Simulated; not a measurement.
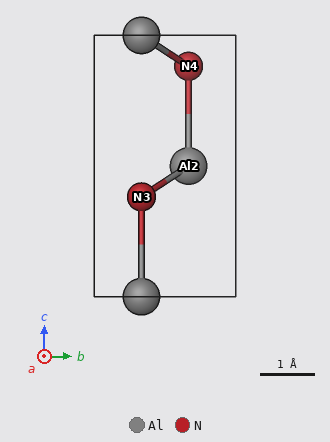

*The starting structure (ball-and-stick view of the cell of the calculation, along the a axis; atoms are numbered from 1 in the order of the input).*

# Geometry relaxation of AlN

The run: geometry relaxation of AlN (P6₃mc, 4 atoms in the cell). Method and program: DFT, PBE, plane-wave PAW, default files, scalar-relativistic, no spin polarisation.

Its volume is 0.94 times that of the source entry. It belongs to a series of runs on one base structure; here: volume scaled by 0.94, ions relaxed. Figures and captions count atoms from 1; the log counts them from 0 in places.

Output
```
Warning: output.stress: scf.convergence.dr2_threshold = 1e-7 eV (the SCF's general default) is looser than the 4e-10 eV advised for a printed stress (1e-10 eV for each atom of the cell: 4). What an SCF threshold leaves in a stress goes as its square root, and in the free energy as the threshold itself, and one threshold admits the most on a small cell: of the crystals measured, under no hybrid functional and no lock of the moments, on runs that ended without the residual-converged pass, on stresses that held no estimate of that error, the worst erred by over 100 MPa in a component at 1e-7 eV an atom and by under 5 at 1e-10. Every solve of this run answers to scf.convergence.dr2_threshold, and the tensor of one is reported: a single SCF on the reported geometry and on this run's grids (its basis.xc_grid and basis.ecutrho_ratio typed), with scf.convergence.dr2_threshold at 4e-10 eV or tighter, prints it and tightens no other solve. Else set scf.convergence.dr2_threshold to 4e-10 eV or tighter. The threshold is an SCF's pass mark: one that does not reach it within its budget of iterations ends unconverged, or closes short of it on a stop that the run arms, and scf.convergence.dr2_threshold's page says what that costs each kind of run
Engine: dft, x86_64-unknown-linux-gnu
Pseudopotentials: kind: paw
Pseudopotential: Al, paw, valence charge 3, recommended cutoff 420 eV (normal), Al.paw
Pseudopotential: N, paw, valence charge 5, recommended cutoff 420 eV (normal), N.paw
Functional definition: PBE
  parameter kappa = 0.804
  parameter beta = 0.06672455060314922
  exchange = pbe_x(kappa = kappa, mu = beta*pi^2/3)
  correlation = pbe_c(beta = beta)
Crystal: 4 atoms, lattice volume = 39.211 Å³
Basis set: ecut = 420 eV, 761 PW (Γ), exchange–correlation on 48×48×72 points (8 copies of the dense FFT grid, shifted against one another)
Bands: 12, of which v1, the nominal top of the filled ones, is band 8 counted from 1 (7 counted from 0)
Symmetry: 12 space group operations
Space group: P63mc (ITA 186), of the structure as read, at distance tolerance 3.4e-5 Å
k-points: 64 of 726 (time reversal used)
Non-local potential: Al, projectors of the file, l = 0: 2, l = 1: 2, l = 2: 1
Non-local potential: N, projectors of the file, l = 0: 2, l = 1: 2, l = 2: 1
PAW form: soft (Blöchl's): semilocal exchange-correlation on the pseudo side does not see the compensation charge
PAW one-centre angular grid: Al, 110 points (default); XC on 64 Gauss nodes
PAW one-centre angular grid: N, 110 points (default); XC on 64 Gauss nodes
Initial density: superposition of atomic densities (neutral atoms: chi_scale 0, normalization atom), corrected by the library's trained network
Initial wavefunctions: pseudopotential atomic-orbital guess
Functional: x = pbe(κ = 0.804, μ = 0.2195149727645171), c = pbe(β = 0.06672455060314922)
SCF iter   1: F=—  HF=-1848.323855 eV  |F-HF|=—  |Δ(HF+E_count)|=         —  Δρ=1.04e-3  dr2=3.03e-4  ethr=1.77e-3  ⟨swp⟩=6.2  Hψ=5282  notcnv=0
preconditioner: auto → none  [insulator: Δε(μ)=4.750 eV  Ē_g=13.628 eV  σ=0.020 eV  W_gap=1.00  n_scr=2 (ndim 8)  ℏωp=23.7 eV  f_vac=0.000  D(μ)=0.00/eV (n_scr^D=0)  ε∞_Penn≈4.0]
SCF iter   2: F=—  HF=-1848.323963 eV  |F-HF|=—  |Δ(HF+E_count)|=   1.08e-4  Δρ=4.47e-4  dr2=3.09e-5  ethr=1.90e-6  ⟨swp⟩=2.3  Hψ=1797  notcnv=0
SCF iter   3: F=—  HF=-1848.324033 eV  |F-HF|=—  |Δ(HF+E_count)|=   7.00e-5  Δρ=1.08e-4  dr2=1.52e-6  ethr=1.93e-7  ⟨swp⟩=2.9  Hψ=1383  notcnv=0
iter 4 did not close the SCF: its close was put off for the readings that it lacked (scf_convergence_deferred on its scf_iter line)
SCF iter   4: F=-1848.324038 eV  HF=-1848.324038 eV  |F-HF|=2.10e-8  |Δ(HF+E_count)|=   4.74e-6  Δρ=8.89e-6  dr2=1.22e-8  ethr=9.48e-9  ⟨swp⟩=2.3  Hψ=1259  notcnv=0
iter 5 did not close the SCF: its close was put off for the readings that it lacked (scf_convergence_deferred on its scf_iter line)
SCF iter   5: F=-1848.324038 eV  HF=-1848.324038 eV  |F-HF|=1.02e-10  |Δ(HF+E_count)|=   2.37e-8  Δρ=1.14e-6  dr2=2.90e-10  ethr=7.60e-11  ⟨swp⟩=2.3  Hψ=1320  notcnv=0
SCF iter   6: F=-1848.324038 eV  HF=-1848.324038 eV  |F-HF|=8.19e-12  |Δ(HF+E_count)|=  1.70e-10  Δρ=1.83e-7  dr2=5.64e-12  ethr=1.81e-12  ⟨swp⟩=4.0  Hψ=3410  notcnv=0
SCF 1 converged in 6 iterations: F = -1848.324038 eV  dr2 = 5.64e-12
  greatest PAW one-centre occupation: 0.792 electrons in one spin orbital (limit 2), on the N atom at site 2 (counted from 0), in its partial waves of l = 0
relax step   1: F+E_penalty+E_count = -1848.32403756 eV  Δ(F+E_penalty+E_count) = +0.000e0 eV  max|allowed force component| = 1.723e-2 eV/Å  Δτ_max = 0.0000 Å  (6 SCF iters, dr2 threshold 1.00e-5 eV, accepted)
Initial density: handed on by an earlier stage of this run
Initial wavefunctions: those handed on with the density
iter 1 solved again at ethr=4.39e-11 eV; its pass at ethr=3.10e-3 eV (dr2=7.03e-9 eV) is discarded
SCF iter   1: F=—  HF=-1848.324179 eV  |F-HF|=—  |Δ(HF+E_count)|=         —  Δρ=7.57e-6  dr2=8.73e-9  ethr=4.39e-11  ⟨swp⟩=2.4  Hψ=3568  notcnv=0
preconditioner: auto → none  [insulator: Δε(μ)=4.756 eV  Ē_g=13.632 eV  σ=0.020 eV  W_gap=1.00  n_scr=2 (ndim 8)  ℏωp=23.7 eV  f_vac=0.000  D(μ)=0.00/eV (n_scr^D=0)  ε∞_Penn≈4.0]
SCF iter   2: F=—  HF=-1848.324038 eV  |F-HF|=—  |Δ(HF+E_count)|=   1.41e-4  Δρ=4.04e-6  dr2=3.13e-9  ethr=4.39e-11  ⟨swp⟩=4.5  Hψ=4193  notcnv=0
iter 3 did not close the SCF: its close was put off for the readings that it lacked (scf_convergence_deferred on its scf_iter line)
SCF iter   3: F=-1848.324038 eV  HF=-1848.324038 eV  |F-HF|=8.14e-11  |Δ(HF+E_count)|=  1.23e-11  Δρ=2.62e-6  dr2=1.18e-9  ethr=1.96e-11  ⟨swp⟩=1.0  Hψ=768  notcnv=0
iter 4 did not close the SCF: its close was put off for the readings that it lacked (scf_convergence_deferred on its scf_iter line)
SCF iter   4: F=-1848.324038 eV  HF=-1848.324038 eV  |F-HF|=8.12e-11  |Δ(HF+E_count)|=  1.01e-10  Δρ=1.59e-6  dr2=4.00e-10  ethr=7.39e-12  ⟨swp⟩=1.0  Hψ=768  notcnv=0
iter 5 did not close the SCF: its close was put off for the readings that it lacked (scf_convergence_deferred on its scf_iter line)
SCF iter   5: F=-1848.324038 eV  HF=-1848.324038 eV  |F-HF|=3.27e-11  |Δ(HF+E_count)|=  7.50e-11  Δρ=9.57e-7  dr2=1.41e-10  ethr=2.50e-12  ⟨swp⟩=1.0  Hψ=768  notcnv=0
SCF iter   6: F=-1848.324038 eV  HF=-1848.324038 eV  |F-HF|=9.09e-12  |Δ(HF+E_count)|=  3.39e-11  Δρ=5.18e-7  dr2=4.12e-11  ethr=1.00e-12  ⟨swp⟩=4.0  Hψ=3086  notcnv=0
SCF 2 converged in 6 iterations: F = -1848.324038 eV  dr2 = 4.12e-11
  greatest PAW one-centre occupation: 0.792 electrons in one spin orbital (limit 2), on the N atom at site 3 (counted from 0), in its partial waves of l = 0
relax step   2: F+E_penalty+E_count = -1848.32403756 eV  Δ(F+E_penalty+E_count) = +2.956e-12 eV  max|allowed force component| = 1.723e-2 eV/Å  Δτ_max = 0.0000 Å  (6 SCF iters, accepted)
```

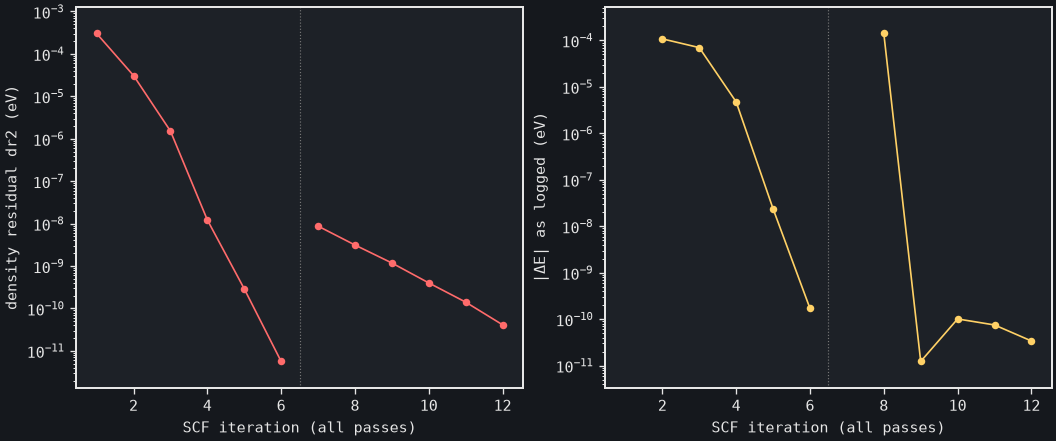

*Convergence of the self-consistent field: density residual dr2 and size of the energy change against the SCF iteration. The dotted lines part the SCF passes of the relaxation: geometry steps, rejected trials and re-solves on a re-selected basis.*

The passes take 6 and 6 iterations.

```
NSCF: frozen V_eff on 64 k-points
the band table was solved once a step of the walk had ended and its energy, with any forces and stress, was formed, with the checks that follow a solve (4676 applications of the Hamiltonian). They found nothing against the state; the energy, forces and stress were not computed again (output.eigenvalues in the input reference)
SCF converged after 6 iterations
Free energy (F): -1848.324038 eV
Harris-Foulkes:  -1848.324038 eV  (|F-HF|=9.09e-12)
Internal energy: -1848.324038 eV  (E = F + TS)
E sigma→0 (E₀):  -1848.324038 eV
Fermi energy:    10.231406 eV
--- Per-component energies (eV) ---
  E_band       = 39.452187
  E_kinetic    = 324.809195
  E_local      = -436.513558  (includes V_loc(G=0)·N_el)
  E_nonlocal   = 112.138180
  E_hartree    = 152.326774
  E_xc         = -205.403769
  E_vxc        = -218.159670  (∫ρ·V_xc dr)
  E_paw        = -1191.250475  (= ΣΔE_a)
  E_vpaw       = -47.475687  (= ΣTr[D̂ρ^β])
  E_aug_tail   = 0.000194  (compensation charges beyond the density's cutoff)
  E_ewald      = -604.430578
  E_smearing   = -0.000000  (= −TS)
  E_closure    = -0.000000  (closes the sum)
  Σ components = -1848.324038   (vs F -1848.324038, Δ=0.00e0)
--- Forces (eV/Å), atoms counted from 1 ---
  atom   1  Al     0.00000000     0.00000000    -0.01723940
  atom   2  Al     0.00000000    -0.00000000    -0.01723940
  atom   3  N      0.00000000    -0.00000000     0.01721667
  atom   4  N     -0.00000000     0.00000000     0.01721667
  max |Σ_I F_I| component: 4.54e-5 eV/Å
--- Stress (GPa, compression-positive) ---
       19.101232       0.000000       0.000000
        0.000000      19.101232      -0.000000
        0.000000      -0.000000      17.918604
  P = ⅓ Tr σ = 18.7070 GPa (187.070 kbar)
--- PAW observables at the nuclei: V_zz in 10²¹ V/m², potentials from the cell's mean, atoms counted from 1 ---
  atom   1  Al V_zz =    +0.540645   η = 0.0000   by run symmetry: allowed   C_q = +1.9165 MHz
            electrostatic potential = -1232.610582 V   contact ρ = 10081.723923 e/Å³
  atom   2  Al V_zz =    +0.540645   η = 0.0000   by run symmetry: allowed   C_q = +1.9165 MHz
            electrostatic potential = -1232.610582 V   contact ρ = 10081.723923 e/Å³
  atom   3  N  V_zz =    +0.033695   η = 0.0000   by run symmetry: allowed   C_q = +0.0167 MHz
            electrostatic potential = -517.746242 V   contact ρ = 1412.412880 e/Å³
  atom   4  N  V_zz =    +0.033695   η = 0.0000   by run symmetry: allowed   C_q = +0.0167 MHz
            electrostatic potential = -517.746242 V   contact ρ = 1412.412880 e/Å³
--- Band table (eV; the first three rows and the last of 64) ---
  k-point 0: bands = ["-7.7191", "-5.3772", "1.5715", "6.9500", "6.9500", "7.6111", "7.6111", "7.8488", "12.6049", "15.0691", "18.9777", "19.4629"]
  k-point 1: bands = ["-7.6050", "-5.6091", "1.9730", "6.9920", "6.9920", "7.2447", "7.5642", "7.5642", "13.0857", "15.1390", "18.7973", "19.4252"]
  k-point 2: bands = ["-7.2735", "-6.1539", "3.0159", "5.9181", "7.1082", "7.1082", "7.4386", "7.4386", "14.0380", "15.2012", "18.5153", "19.4733"]
  k-point 63: bands = ["-4.9651", "-4.9651", "2.7148", "2.7148", "3.9869", "3.9869", "7.0197", "7.0197", "15.1411", "15.1411", "16.4290", "16.4290"]
--- Relaxed structure (2 steps of the walk, 2 accepted, 0 SCFs on fresh bases) ---
  F+E_penalty+E_count = -1848.32403756 eV   max|allowed force component| = 1.723e-2 eV/Å
  atoms:
    - { symbol: Al, position: [0.6666666666666666, 0.33333333333333326, 0.0] }
    - { symbol: Al, position: [0.3333333333333333, 0.6666666666666665, 0.5] }
    - { symbol: N, position: [0.6666666666666666, 0.33333333333333326, 0.38200000000000006] }
    - { symbol: N, position: [0.3333333333333333, 0.6666666666666665, 0.882] }
--- Löwdin populations: 4 sites ---
  site symbol       q [e]
     0     Al      1.8730
     1     Al      1.8730
     2      N      6.0613
     3      N      6.0613
  spilling = 0.008219 (of n_electrons = 16.000000)
```

File rho_z.tsv
```
# z_ang	rho[e/angstrom^3]
# format = dft-planar-average/11
# lattice	3.046512798	0.000000000	0.000000000
# lattice	-1.523256399	2.638357476	0.000000000
# lattice	0.000000000	0.000000000	4.878338821
# sites	4
# site	13	1.523256399	0.879452492	0.000000000
# site	13	-0.000000000	1.758904984	2.439169411
# site	7	1.523256399	0.879452492	1.863525430
# site	7	-0.000000000	1.758904984	4.302694840
0.000000	3.949546e-1
0.135509	2.931633e-1
0.271019	2.207623e-1
0.406528	1.759129e-1
0.542038	1.553382e-1
0.677547	1.543694e-1
0.813056	1.688580e-1
0.948566	1.978912e-1
1.084075	2.452019e-1
1.219585	3.169495e-1
1.355094	4.184700e-1
1.490604	5.417964e-1
1.626113	6.569615e-1
1.761622	7.346640e-1
1.897132	7.636172e-1
2.032641	7.359706e-1
2.168151	6.482694e-1
2.303660	5.217157e-1
2.439169	3.949546e-1
2.574679	2.931633e-1
2.710188	2.207623e-1
2.845698	1.759129e-1
2.981207	1.553382e-1
3.116716	1.543694e-1
3.252226	1.688580e-1
3.387735	1.978912e-1
3.523245	2.452019e-1
3.658754	3.169495e-1
3.794264	4.184700e-1
3.929773	5.417964e-1
4.065282	6.569615e-1
4.200792	7.346640e-1
4.336301	7.636172e-1
4.471811	7.359706e-1
4.607320	6.482694e-1
4.742829	5.217157e-1
```

Trajectory as extended XYZ (Å, eV, eV/Å), 2 frames, from step=1 to step=2
```
4
Lattice="3.0465 0.0000 0.0000 -1.5233 2.6384 0.0000 0.0000 0.0000 4.8783" Properties=species:S:1:pos:R:3:forces:R:3 step=1 energy=-1848.32404
Al    1.5233    0.8795    0.0000    0.0000   0.0000  -0.0172
Al    0.0000    1.7589    2.4392    0.0000   0.0000  -0.0172
N     1.5233    0.8795    1.8635    0.0000   0.0000   0.0172
N     0.0000    1.7589    4.3027    0.0000   0.0000   0.0172
4
Lattice="3.0465 0.0000 0.0000 -1.5233 2.6384 0.0000 0.0000 0.0000 4.8783" Properties=species:S:1:pos:R:3:forces:R:3 step=2 energy=-1848.32404
Al    1.5233    0.8795    0.0000    0.0000   0.0000  -0.0172
Al    0.0000    1.7589    2.4392    0.0000   0.0000  -0.0172
N     1.5233    0.8795    1.8635    0.0000   0.0000   0.0172
N     0.0000    1.7589    4.3027    0.0000   0.0000   0.0172
```

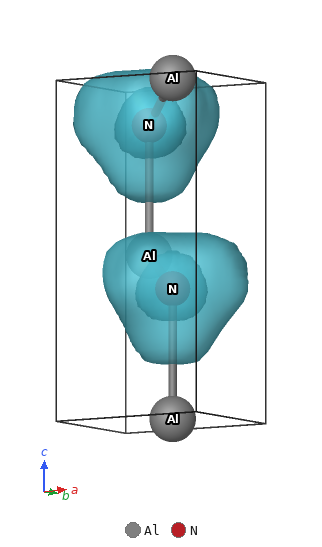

*Isosurface of the electron localisation function at 0.75 (cyan), seen at an oblique angle. Only the valence region is drawn (cores and ρ < 0.01 e/Å³ removed). Sticks mark near contacts. The outline is the cell set on symmetry axes.*

Profiles from the grid: Al–N (1.85 Å): the ELF is about 0.85 at the midpoint. The fields are those of the smooth PAW valence density.

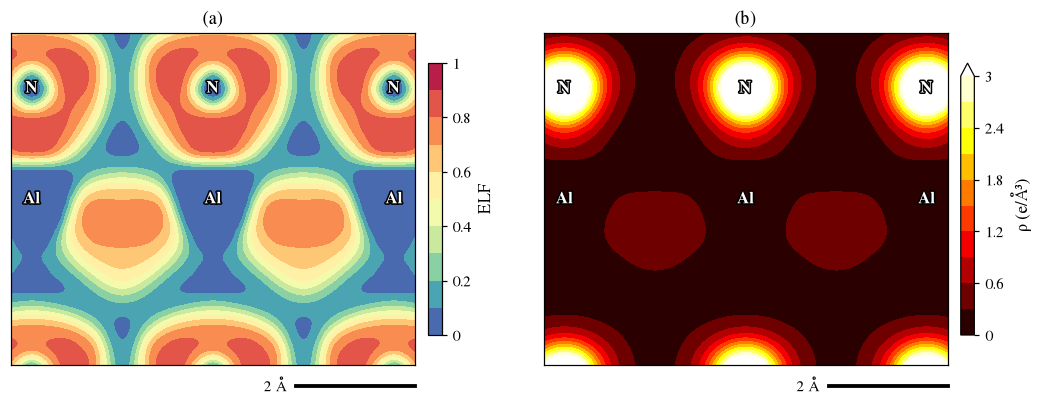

*(a) ELF; (b) valence electron density on the (100) plane of the conventional cell.*

The section cuts through Al and N sites. Al–N (1.86 Å): ρ at the midpoint is about 0.71 e/Å³; the ELF peaks at about 0.90 between the atoms (a polar covalent bond). Away from the nuclei the density in this plane falls to 0.09 e/Å³ at its lowest.

This output came from the following input.

The input
```yaml
crystal:
  lattice:
    - [3.0465127981, 0.0, 0.0]
    - [-1.5232563991, 2.6383574761, 0.0]
    - [0.0, 0.0, 4.8783388214]
  atoms:
    - { symbol: Al, position: [0.6666666667, 0.3333333333, 0.0] }
    - { symbol: Al, position: [0.3333333333, 0.6666666667, 0.5] }
    - { symbol: "N", position: [0.6666666667, 0.3333333333, 0.382] }
    - { symbol: "N", position: [0.3333333333, 0.6666666667, 0.882] }
kpoints:
  mp_grid: { grid: [11, 11, 6] }
scf:
  occupations: { method: fermi_dirac, width: 0.02 }
hamiltonian:
  xc: pbe
  pseudopotentials: { kind: paw }
output:
  forces: true
  stress: true
  populations: true
  efg:
    quadrupole_moments_barn: { Al: 0.1466, "N": 0.02044 }
    contact_densities: true
  write_density: true
  write_potential: true
  elf: true
  volumetric_format: npy
relax:
  f_tol: 0.02
  max_steps: 60
```

Command:
```bash
dft run input.yaml --threads 1 --pin off --max-ram 3072MiB --backend cpu --events-out ev --progress --plain --runs-dir out
```

Key numbers

- outcome: converged
- space group (tolerance 0.01 Å): P6₃mc (186)
- electrons treated: 16
- free energy: −1848.3240 eV
- Fermi energy: 10.231 eV
- gap on the k-point mesh: 4.76 eV
- pressure: 18.71 GPa
- final volume: 39.21 Å³
- field gradient V_zz (10²¹ V/m²): Al 0.54, Al 0.54, N 0.0337, N 0.0337
- largest force (length of the vector) at the end: 0.017 eV/Å
- final cell: a = 3.047 Å, b = 3.047 Å, c = 4.878 Å, α = 90.00°, β = 90.00°, γ = 120.00°
- hardware: 1 thread of Intel Xeon @ 2.50GHz (Skylake/Cascade Lake), 64 GiB of memory available, shared host
- wall time: 7.4 s
- peak memory: 0.4 GiB

Remarks

Warnings of the run: the SCF threshold is looser than advised for the printed stress. The cell is under a pressure of 18.7 GPa at this level, so it is not at its equilibrium volume.
